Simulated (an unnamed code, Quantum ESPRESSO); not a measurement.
# honeycomb ZnO, 1 layer in a field-effect set-up, part 2 of 7

Aim: where the induced charge goes and how the bands change when honeycomb ZnO, 1 layer is doped by a gate.

Quantum ESPRESSO 7.5; plane-wave DFT, PBE, GBRV ultrasoft pseudopotentials; geometry by the unnamed code with PAW datasets.

So far: Set-up; Geometry from the unnamed code.

**3. Self-consistent run: neutral sheet, no gate**

The neutral sheet is the reference for densities and bands.

Level of this step: plane-wave DFT, PBE, GBRV ultrasoft pseudopotentials (Quantum ESPRESSO 7.5).

Input file g0.in:

```
&control
  prefix = 'g0'
  outdir = './out'
  pseudo_dir = './pseudo'
  calculation = 'scf'
  tprnfor = .true.
  tefield = .true.
  dipfield = .true.
/
&system
  ibrav = 0
  nat = 2
  ntyp = 2
  ecutwfc = 40
  ecutrho = 200
  occupations = 'smearing'
  smearing = 'fd'
  degauss = 0.004
  edir = 3
  emaxpos = 0.251636
  eopreg = 0.01
  eamp = 0.0
  nbnd = 19
/
&electrons
  conv_thr = 1e-07
  mixing_beta = 0.4
  electron_maxstep = 120
  mixing_mode = 'local-TF'
/
ATOMIC_SPECIES
  O   15.9990  o_pbe_v1.2.uspp.F.UPF
  Zn  65.3800  zn_pbe_v1.uspp.F.UPF
CELL_PARAMETERS angstrom
  3.27764991875908 0.00000000000000 -0.00000000000000
  -1.63882495937954 2.83852809435737 -0.00000000000000
  -0.00000000000000 -0.00000000000000 22.00000000000000
ATOMIC_POSITIONS crystal
  O   0.666666666667 0.333333333333 0.500000046269
  Zn  0.333333333333 0.666666666667 0.499999953731
K_POINTS automatic
  12 12 1 0 0 0
```

Command:

```bash
> OMP_NUM_THREADS=1 mpirun -n 4 pw.x -nk 4 -in g0.in > g0.out
```

The program printed:

```text
Program PWSCF v.7.5 starts
[citation notice left out]

     Parallel version (MPI & OpenMP), running on       4 processor cores
     Number of MPI processes:                 4
     Threads/MPI process:                     1

     MPI processes distributed on     1 nodes
[...]
Current dimensions of program PWSCF are:
     Max number of different atomic species (ntypx) = 10
     Max number of k-points (npk) =  40000
     Max angular momentum in pseudopotentials (lmaxx) =  4
     Presently no symmetry can be used with electric field

     K-points division:     npool     =       4
     Subspace diagonalization in iterative solution of the eigenvalue problem:
     a serial algorithm will be used

     G-vector sticks info
     --------------------
     sticks:   dense  smooth     PW     G-vecs:    dense   smooth      PW
     Sum         517     421    151                65839    47267    9259

     Using Slab Decomposition

     bravais-lattice index     =            0
     lattice parameter (alat)  =       6.1939  a.u.
     unit-cell volume          =    1381.2588 (a.u.)^3
     number of atoms/cell      =            2
     number of atomic types    =            2
     number of electrons       =        26.00
     number of Kohn-Sham states=           19
     kinetic-energy cutoff     =      40.0000  Ry
     charge density cutoff     =     200.0000  Ry
     scf convergence threshold =      1.0E-07
     mixing beta               =       0.4000
     number of iterations used =            8  local-TF  mixing
     Exchange-correlation= SLA  PW   PBE  PBE
                           (   1   4   3   4   0   0   0)

     celldm(1)=   6.193861  celldm(2)=   0.000000  celldm(3)=   0.000000
     celldm(4)=   0.000000  celldm(5)=   0.000000  celldm(6)=   0.000000

     crystal axes: (cart. coord. in units of alat)
               a(1) = (   1.000000   0.000000  -0.000000 )
               a(2) = (  -0.500000   0.866025  -0.000000 )
               a(3) = (  -0.000000  -0.000000   6.712126 )

     reciprocal axes: (cart. coord. in units 2 pi/alat)
               b(1) = (  1.000000  0.577350  0.000000 )
               b(2) = (  0.000000  1.154701  0.000000 )
               b(3) = (  0.000000  0.000000  0.148984 )

     PseudoPot. # 1 for O  read from file:
     ./pseudo/o_pbe_v1.2.uspp.F.UPF
     Pseudo is Ultrasoft + core correction, Zval =  6.0
     Generated by new atomic code, or converted to UPF format
     Using radial grid of  737 points,  5 beta functions with:
                l(1) =   0
                l(2) =   0
                l(3) =   1
                l(4) =   1
                l(5) =   2
     Q(r) pseudized with  8 coefficients,  rinner =    0.900   0.900   0.900
                                                       0.900   0.900

     PseudoPot. # 2 for Zn read from file:
     ./pseudo/zn_pbe_v1.uspp.F.UPF
     Pseudo is Ultrasoft, Zval = 20.0
     Generated by new atomic code, or converted to UPF format
     Using radial grid of  943 points,  6 beta functions with:
                l(1) =   0
                l(2) =   0
                l(3) =   1
                l(4) =   1
                l(5) =   2
                l(6) =   2
     Q(r) pseudized with  8 coefficients,  rinner =    1.100   1.100   1.100
                                                       1.100   1.100

     atomic species   valence    mass     pseudopotential
     O                 6.00    15.99900     O ( 1.00)
     Zn               20.00    65.38000     Zn( 1.00)

     No symmetry found

   Cartesian axes

     site n.     atom                  positions (alat units)
         1        O      tau(   1) = (   0.5000000   0.2886751   3.3560634  )
         2        Zn     tau(   2) = (  -0.0000000   0.5773503   3.3560628  )

     number of k points=    74  Fermi-Dirac smearing, width (Ry)=  0.0040
                       cart. coord. in units 2pi/alat
        k(    1) = (   0.0000000   0.0000000   0.0000000), wk =   0.0138889
        k(    2) = (   0.0000000   0.0962250   0.0000000), wk =   0.0277778
        k(    3) = (   0.0000000   0.1924501   0.0000000), wk =   0.0277778
        k(    4) = (   0.0000000   0.2886751   0.0000000), wk =   0.0277778
        k(    5) = (   0.0000000   0.3849002   0.0000000), wk =   0.0277778
        k(    6) = (   0.0000000   0.4811252   0.0000000), wk =   0.0277778
        k(    7) = (   0.0000000  -0.5773503   0.0000000), wk =   0.0138889
        k(    8) = (   0.0833333   0.0481125   0.0000000), wk =   0.0277778
        k(    9) = (   0.0833333   0.1443376   0.0000000), wk =   0.0277778
        k(   10) = (   0.0833333   0.2405626   0.0000000), wk =   0.0277778
[...]
k(   74) = (  -0.5000000  -0.8660254   0.0000000), wk =   0.0138889

     Dense  grid:    65839 G-vectors     FFT dimensions: (  27,  27, 192)

     Smooth grid:    47267 G-vectors     FFT dimensions: (  25,  25, 180)

     Initial potential from superposition of free atoms

     starting charge      25.9999, renormalised to      26.0000

     negative rho (up, down):  7.375E-04 0.000E+00

     Adding external electric field

     Computed dipole along edir(3) :
        Dipole               -0.0000 Ry au,         -0.0000 Debye
        Dipole field         -0.0000 Ry au,

        Potential amp.        0.0000 Ry
        Total length         41.1582 bohr

     Starting wfcs are   17 randomized atomic wfcs +    2 random wfcs

     Self-consistent Calculation

     iteration #  1     ecut=    40.00 Ry     beta= 0.40
     Davidson diagonalization with overlap
     ethr =  1.00E-02,  avg # of iterations = 10.1

     negative rho (up, down):  8.080E-05 0.000E+00

     Adding external electric field

     Computed dipole along edir(3) :
        Dipole               -0.0456 Ry au,         -0.1158 Debye
        Dipole field         -0.0004 Ry au,

        Potential amp.        0.0341 Ry
        Total length         41.1582 bohr

     total energy              =    -493.89278921 Ry
     estimated scf accuracy    <       0.56655290 Ry

     iteration #  2     ecut=    40.00 Ry     beta= 0.40
[...]
negative rho (up, down):  9.672E-06 0.000E+00

[...]
Dipole               -0.1033 Ry au,         -0.2626 Debye
[...]
total energy              =    -493.88332742 Ry
     estimated scf accuracy    <       0.00238226 Ry

     iteration #  6     ecut=    40.00 Ry     beta= 0.40
[...]
negative rho (up, down):  1.167E-07 0.000E+00

[...]
Dipole               -0.2139 Ry au,         -0.5438 Debye
[...]
total energy              =    -493.88332768 Ry
     estimated scf accuracy    <       0.00138130 Ry

     iteration #  7     ecut=    40.00 Ry     beta= 0.40
[...]
negative rho (up, down):  7.571E-04 0.000E+00

[...]
Dipole               -0.1804 Ry au,         -0.4586 Debye
[...]
total energy              =    -493.88309106 Ry
     estimated scf accuracy    <       0.00209792 Ry

     iteration #  8     ecut=    40.00 Ry     beta= 0.40
[...]
c_bands:  1 eigenvalues not converged
     c_bands:  1 eigenvalues not converged
[...]
negative rho (up, down):  3.312E-03 0.000E+00

[...]
Dipole               -0.0749 Ry au,         -0.1904 Debye
[...]
total energy              =    -493.88278804 Ry
     estimated scf accuracy    <       0.00092522 Ry

     iteration #  9     ecut=    40.00 Ry     beta= 0.40
[...]
negative rho (up, down):  1.320E-03 0.000E+00

[...]
Dipole               -0.0452 Ry au,         -0.1149 Debye
[...]
total energy              =    -493.88274391 Ry
     estimated scf accuracy    <       0.00026395 Ry

     iteration # 10     ecut=    40.00 Ry     beta= 0.40
[...]
negative rho (up, down):  9.342E-04 0.000E+00

[...]
Dipole               -0.0087 Ry au,         -0.0220 Debye
[...]
total energy              =    -493.88246505 Ry
     estimated scf accuracy    <       0.00185959 Ry

     iteration # 11     ecut=    40.00 Ry     beta= 0.40
[...]
negative rho (up, down):  1.418E-03 0.000E+00

[...]
Dipole               -0.0005 Ry au,         -0.0012 Debye
[...]
total energy              =    -493.88274985 Ry
     estimated scf accuracy    <       0.00004399 Ry

     iteration # 12     ecut=    40.00 Ry     beta= 0.40
[...]
negative rho (up, down):  8.821E-04 0.000E+00

[...]
Dipole               -0.0035 Ry au,         -0.0090 Debye
[...]
total energy              =    -493.88272709 Ry
     estimated scf accuracy    <       0.00003106 Ry

     iteration # 13     ecut=    40.00 Ry     beta= 0.40
[...]
negative rho (up, down):  7.797E-04 0.000E+00

[...]
Dipole               -0.0008 Ry au,         -0.0021 Debye
[...]
total energy              =    -493.88273794 Ry
     estimated scf accuracy    <       0.00001211 Ry

     iteration # 14     ecut=    40.00 Ry     beta= 0.40
[...]
negative rho (up, down):  7.076E-04 0.000E+00

[...]
Dipole               -0.0004 Ry au,         -0.0010 Debye
[...]
total energy              =    -493.88273875 Ry
     estimated scf accuracy    <       0.00000078 Ry

     iteration # 15     ecut=    40.00 Ry     beta= 0.40
[...]
negative rho (up, down):  6.826E-04 0.000E+00

[...]
Dipole               -0.0000 Ry au,         -0.0000 Debye
[...]
total energy              =    -493.88273889 Ry
     estimated scf accuracy    <       0.00000081 Ry

     iteration # 16     ecut=    40.00 Ry     beta= 0.40
[...]
negative rho (up, down):  6.875E-04 0.000E+00

[...]
Dipole               -0.0001 Ry au,         -0.0003 Debye
[...]
End of self-consistent calculation

          k = 0.0000 0.0000 0.0000 (  5951 PWs)   bands (ev):

  -127.3657 -81.7039 -81.4792 -81.4792 -21.0319  -9.7613  -9.7613  -8.3376
    -8.3266  -8.3266  -6.1176  -3.5913  -3.5913  -1.8965   0.8181   1.1778
     1.7755   1.8033   3.1198

          k = 0.0000 0.0962 0.0000 (  5913 PWs)   bands (ev):

  -127.3657 -81.7039 -81.4793 -81.4792 -21.0001  -9.7736  -9.7148  -8.3799
    -8.3294  -8.3293  -5.9999  -3.9895  -3.7106  -1.5041   0.9102   1.3108
     1.9165   1.9170   3.2608

          k = 0.0000 0.1925 0.0000 (  5881 PWs)   bands (ev):

  -127.3657 -81.7038 -81.4797 -81.4793 -20.9122  -9.7931  -9.5806  -8.5051
    -8.3368  -8.3072  -5.6931  -4.7661  -4.0360  -0.7354   1.1724   1.7076
     2.2590   2.3340   3.6595

          k = 0.0000 0.2887 0.0000 (  5891 PWs)   bands (ev):

  -127.3657 -81.7038 -81.4802 -81.4795 -20.7897  -9.7796  -9.3764  -8.6435
    -8.3470  -8.2773  -5.6211  -5.2918  -4.4851   0.1448   1.5638   2.3625
     2.8383   3.0070   4.1775

          k = 0.0000 0.3849 0.0000 (  5909 PWs)   bands (ev):

  -127.3656 -81.7038 -81.4806 -81.4796 -20.6642  -9.6997  -9.1389  -8.7576
    -8.3572  -8.2448  -6.4335  -4.9515  -4.8952   1.0789   2.0223   3.2685
     3.6639   3.8978   4.8988

          k = 0.0000 0.4811 0.0000 (  5902 PWs)   bands (ev):

  -127.3656 -81.7037 -81.4810 -81.4797 -20.5704  -9.5688  -8.9336  -8.8302
    -8.3647  -8.2112  -7.0720  -5.3156  -4.6015   1.9899   2.4540   4.3521
     4.6242   4.7101   5.2329

[...]
the Fermi energy is    -2.7171 ev

!    total energy              =    -493.88273907 Ry
     estimated scf accuracy    <       0.00000002 Ry
     smearing contrib. (-TS)   =      -0.00000000 Ry
     internal energy E=F+TS    =    -493.88273907 Ry

     The total energy is F=E-TS. E is the sum of the following terms:
     one-electron contribution =   -1945.43020239 Ry
     hartree contribution      =     971.60938136 Ry
     xc contribution           =     -49.52715777 Ry
     ewald contribution        =     529.46523973 Ry
     electric field correction =       0.00000000 Ry

     convergence has been achieved in  16 iterations

     negative rho (up, down):  6.875E-04 0.000E+00

     Forces acting on atoms (cartesian axes, Ry/au):

     atom    1 type  1   force =     0.00000260    0.00000076   -0.00009081
     atom    2 type  2   force =    -0.00000260   -0.00000076    0.00009081

     Total force =     0.000128     Total SCF correction =     0.000150
     SCF correction compared to forces is large: reduce conv_thr to get better values

[...]
=------------------------------------------------------------------------------=
   JOB DONE.
=------------------------------------------------------------------------------=
```

Numbers from this step:

| Quantity | Value |
| --- | --- |
| free energy | -6719.6170 eV |
| Fermi energy | -2.717 eV |
| dipole along the normal | -6.25e-5 e·Å |
| valence top, on the run's zero | -3.591 eV |
| conduction bottom, on the run's zero | -1.897 eV |
| gap by band count | 1.695 eV |

The run needed 16 iterations to bring the estimated error under 1e-07 Ry.

**4. Density by pp.x**

The density shows how far the electrons spill into the vacuum.

Input file g0.rho.in:

```
&inputpp
  prefix = 'g0'
  outdir = './out'
  filplot = 'g0.rho.dat'
  plot_num = 0
/
```

Command:

```bash
> OMP_NUM_THREADS=1 mpirun -n 4 pp.x -in g0.rho.in > g0.rho.out
```

The program printed:

```text
[banner, memory and clock lines left out]
Program POST-PROC v.7.5 starts

          URL

     ./out/g0.save/

     IMPORTANT: XC functional enforced from input :
     Exchange-correlation= PBE
                           (   1   4   3   4   0   0   0)
     Any further DFT definition will be discarded
     Please, verify this is what you really want

     negative rho (up, down):  6.875E-04 0.000E+00

     Adding external electric field

     Computed dipole along edir(3) :
        Dipole               -0.0001 Ry au,         -0.0003 Debye
        Dipole field         -0.0000 Ry au,

        Potential amp.        0.0001 Ry
        Total length         41.1582 bohr

     Calling punch_plot, plot_num =   0
     Writing data to file  g0.rho.dat
     Message from routine chdens:
     namelist plot not found or invalid, exiting
```

Numbers from this step:

| Quantity | Value |
| --- | --- |
| electrons by integration | 26.00 e |

Mean over planes. Valence density, planar mean against z:

```tsv
z (Å)	valence density, planar mean (e/Å³)
8	2.4e-4
10	0.109
12	0.109
14	2.4e-4
```

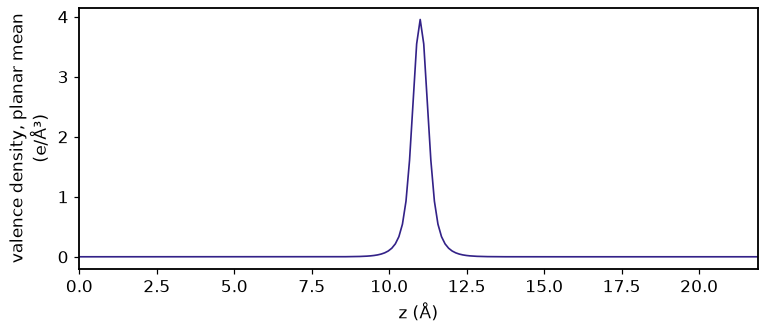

Valence density, planar mean against z.

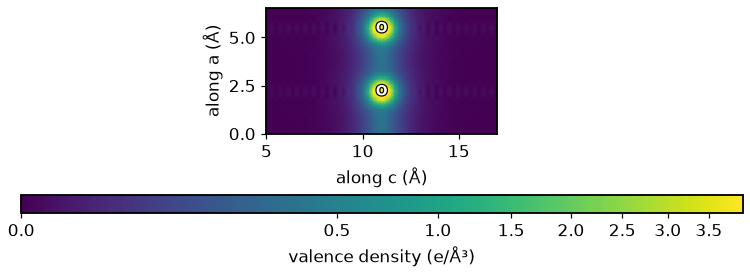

Valence density in the ca plane at fractional y = 0.333, with atoms of O within 0.2 Å of it. It is the smooth field of the valence electrons, not physical close to the nuclei. The colour scale is stretched toward low values. The far vacuum is left out of the map.

**5. Electrostatic potential**

The neutral sheet's potential is written as the reference.

Input file g0.pot.in:

```
&inputpp
  prefix = 'g0'
  outdir = './out'
  filplot = 'g0.pot.dat'
  plot_num = 11
/
```

Command:

```bash
> OMP_NUM_THREADS=1 mpirun -n 4 pp.x -in g0.pot.in > g0.pot.out
```

(Continued in part 3 of 7.)

[Logs are printed without paths, hosts, clocks, repeated set-up lines and the standing remarks that a program may print on its own settings, such as how far it seeks lower states.]

[Hosts, paths, dates, database ids (printed as entryN), source tags and the programs' standing remarks are cut or masked in the printed files.]

[Maps of the electrostatic potential energy from the unnamed code leave out the sawtooth potential of an applied field or a dipole correction, so their vacuum need not be flat; planar profiles and work functions include it.]
